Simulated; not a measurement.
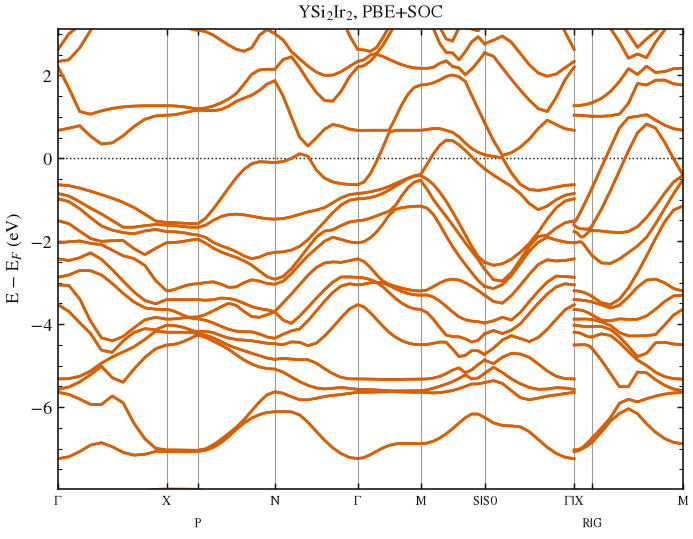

Band structure of YSi2Ir2, space group I4/mmm (No. 139), 5 atoms in the cell, ThCr2Si2 type. Computed with an electronic-structure code: DFT PBE, spin-orbit coupling, plane waves, PAW, 10×10×10 k mesh, Gaussian smearing of 0.05 eV. Energies are counted from the Fermi level.

A metal: 4 spinor bands cross the Fermi level along this path (the two partners of a degenerate pair count as two). At Γ the nearest levels lie 0.64 eV below and 0.67 eV above the Fermi level.

The PBE single point with spin-orbit coupling behind this needed 36 s of wall time on 8 threads of Intel Xeon Platinum 8488C (Sapphire Rapids). Shared host; development build.
